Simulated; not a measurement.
# BiF₃: what the fields show

Input file:

```
crystal:
  lattice:
    - [0.0, 2.8930880261, 2.8930880261]
    - [2.8930880261, 0.0, 2.8930880261]
    - [2.8930880261, 2.8930880261, 0.0]
  atoms:
    - { symbol: Bi, position: [0.0, 0.0, 0.0] }
    - { symbol: F, position: [0.5, 0.5, 0.5] }
    - { symbol: F, position: [0.25, 0.25, 0.25] }
    - { symbol: F, position: [0.75, 0.75, 0.75] }
basis:
  ecutwfc: 420
kpoints:
  mp_grid: { grid: [8, 8, 8] }
hamiltonian:
  xc: pbe
scf:
  occupations: { method: gaussian, width: 0.02 }
output:
  forces: true
  stress: true
  eigenvalues: true
  write_density: true
  write_potential: true
  elf: true
  volumetric_format: npy
magnetization:
  noncollinear: true
  spin_orbit: true
```

Command:

```sh
dft run input.yaml --threads 2 --pin off --max-ram 5632MiB --backend cpu --events-out ev --progress --plain --runs-dir out
```

Below, planes, directions and counts refer to the conventional cell (a = 5.79 Å, b = 5.79 Å, c = 5.79 Å, α = 90.00°, β = 90.00°, γ = 90.00°).

Space group Fm-3m; a generated structure, not necessarily the stable one; built by placing these elements on a known structure type.

All numbers below come from DFT PBE, spin-orbit coupling, plane waves, PAW.

Core electrons are frozen (PAW), and the valence fields are smoothed inside the atomic spheres.

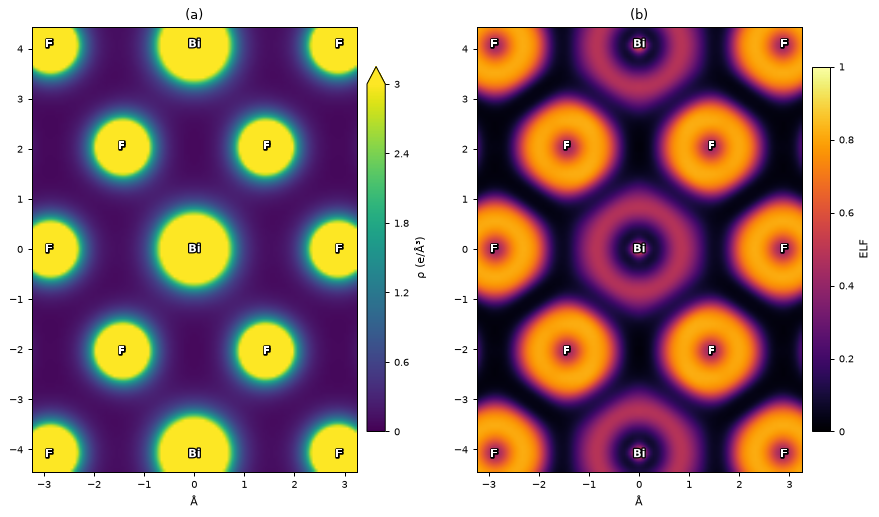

Figure 1. (a) valence pseudo-density; (b) ELF on the (101) plane of the conventional cell.

What do the fields say about this system?

- The section cuts through Bi and F sites.
- Bi–F (2.51 Å): ρ at the midpoint is about 0.29 e/Å³; the ELF is about 0.15 at the midpoint; no localised pair shows between them.
- Between the atoms the lowest density in this plane is 0.06 e/Å³.
- The features right at Bi lie inside the PAW spheres, where the map follows smoothed inner orbitals and isn't to be read closely.

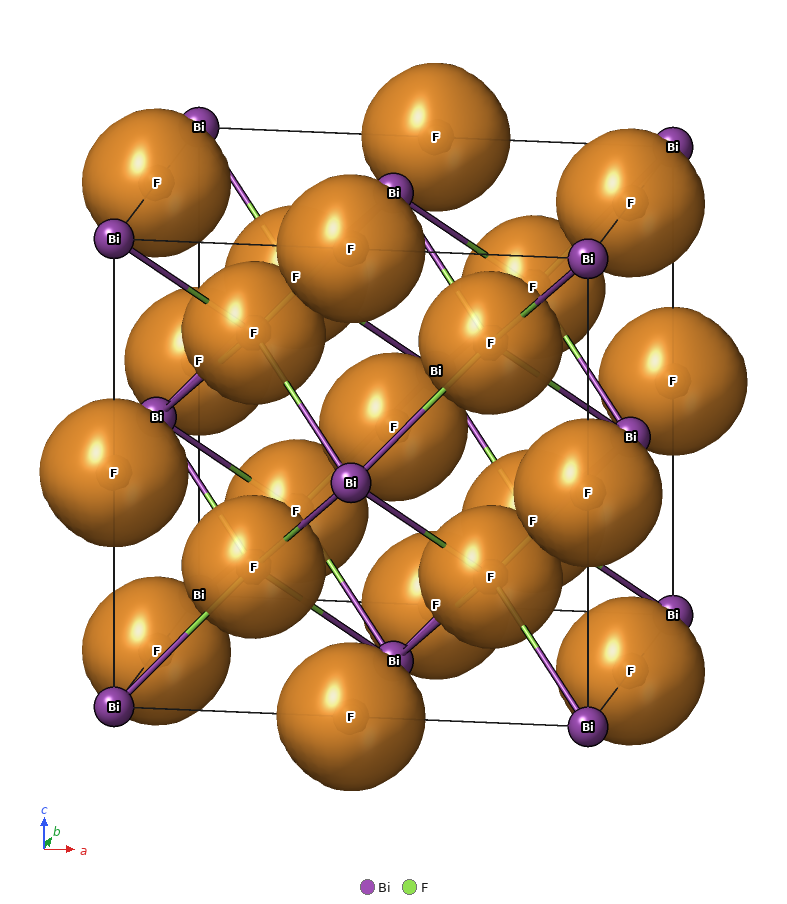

Figure 2. Isosurface of the electron localisation function at 0.6 (orange), seen slightly off an axis. Only the valence region is drawn (cores and ρ < 0.01 e/Å³ removed). Sticks mark near contacts.

Describe the localisation domains.

The ELF exceeds this value in twelve regions wrapped around F (the valence shell of each), counted in one cell of 16 atoms. Regions shared between cells count once.

Metal or insulator at this level of theory?

It is gapped, with a Kohn–Sham gap of 3.2 eV on the k-point mesh (the band edges may lie off the mesh, which would make the gap smaller).

Cost: the PBE single point with spin-orbit coupling behind this (4 atoms in its input) needed 8.7 s of wall time on 2 threads of Arm Neoverse V1, with a peak memory of 0.47 GiB. The host was shared, so the time is rough. The program was a development build.
